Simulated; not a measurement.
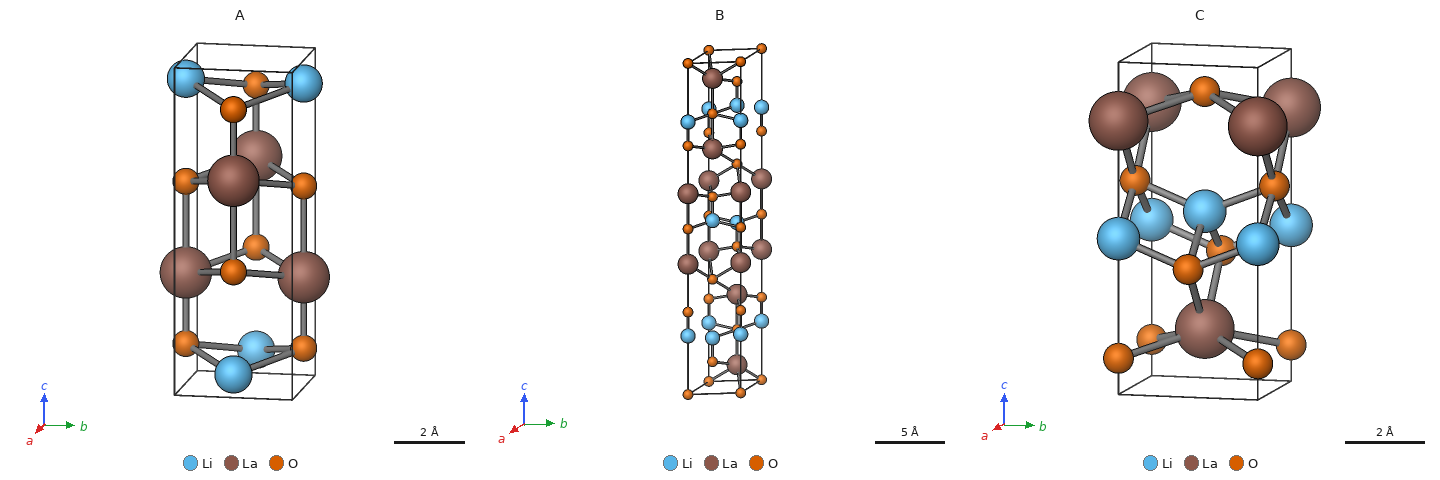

Three structures of LiLaO2, each relaxed to rest (conventional cells in solid outline, small ones repeated, each panel with its own scale). Method: DFT, PBEsol, plane waves, PAW, without spin polarisation.

### What are the structures shown?

A: 8 atoms a cell on a primitive tetragonal lattice, P4/nmm; B: 24 atoms a cell on a rhombohedral (trigonal R) lattice, R-3m; C: 8 atoms a cell on a primitive orthorhombic lattice, Pmmn.

### Which of these is lowest in energy, and how far above it do the others lie?

C, then B (+97 meV/atom) and A (+222 meV/atom), energies at zero smearing.

### Collect the results in a table.

| panel | structure | E − E(lowest) (meV/atom) | volume (Å³/atom) | gap (eV) |
| --- | --- | --- | --- | --- |
| C | Pmmn | 0 | 12.9 | 2.41 |
| B | R-3m | 97 | 13.4 | 3.98 |
| A | P4/nmm | 222 | 14.6 | 1.11 |

Some of these may be structure types tried for this composition rather than known phases, and the most stable form need not be among them. Gaps are taken on the k-mesh, the band path or extra points of each run.

Run times: 3 timed runs behind this (PBEsol relaxation; inputs of 8 atoms) took 25 s to 2.6 min of wall time each, on 4 threads of Arm Neoverse V1 or Arm Neoverse V2. Launch command: `dft run input.yaml --threads 4 --pin off --max-ram 4608MiB --backend cpu --events-out ev --progress --plain --runs-dir out`. The hosts were shared, and the program was a development build.
